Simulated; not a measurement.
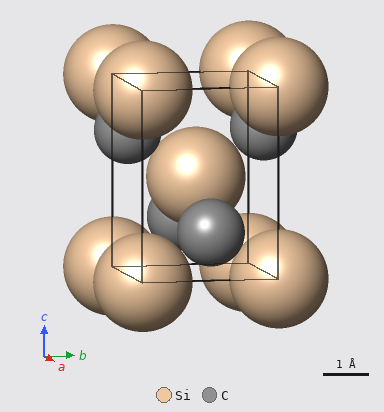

A space-filling rendering, viewed slightly off an axis. Thin lines show the conventional unit cell, with boundary atoms drawn in all their periodic places.

SiC, space group I-4m2 (No. 119), a = 3.111 Å, b = 3.111 Å, c = 4.328 Å, α = 90.00°, β = 90.00°, γ = 90.00°. Its origin is a structure type filled with these elements by a generator (whether the compound takes this form wasn't checked). The cell was then strained or its atoms displaced on purpose. A calculation with the program used it as input.

This one geometry was computed with an electronic-structure code (DFT, plane waves, PAW) at three levels of theory: HSE06, r2SCAN and PBE. It was relaxed with r2SCAN and then strained.

Which level gives the highest pressure at this volume, and what does that say about its equilibrium volume?

Highest: PBE (0.6 GPa), which points to the largest equilibrium volume. Lowest, with the smallest volume: HSE06 (-4.1 GPa). Levels within 0.5 GPa of each other can't be told apart.

How does the band gap change with the level of theory?

PBE: a gap of 1.20 eV, indirect; r2SCAN: a gap of 1.55 eV, indirect; HSE06: a gap of 2.06 eV, indirect.

Collect the results in a table.

| level | cutoff (eV) | k-mesh of the run's cell | gap (eV) | pressure (GPa) |
| --- | --- | --- | --- | --- |
| HSE06 | 420 | 8×8×8 | 2.06 | -4.1 |
| r2SCAN | 500 | 10×10×10 | 1.55 | -3.0 |
| PBE | 420 | 10×10×10 | 1.20 | 0.6 |

Gaps are taken on the k-mesh, the band path or extra points of each run.

Wall time of the runs with 2 atoms in the input: PBE single point, 0.95 s on 2 threads; r2SCAN single point, 1.9 s on 2 threads; HSE06 single point, 34 s on one NVIDIA H100 GPU, with 2 threads. They ran on 2 threads of AMD EPYC 7R13 (Zen 3), plus one NVIDIA H100 GPU for one of the runs. The times give a sense of scale, and aren't a controlled comparison. The hosts were shared with other jobs. The program was a development build.
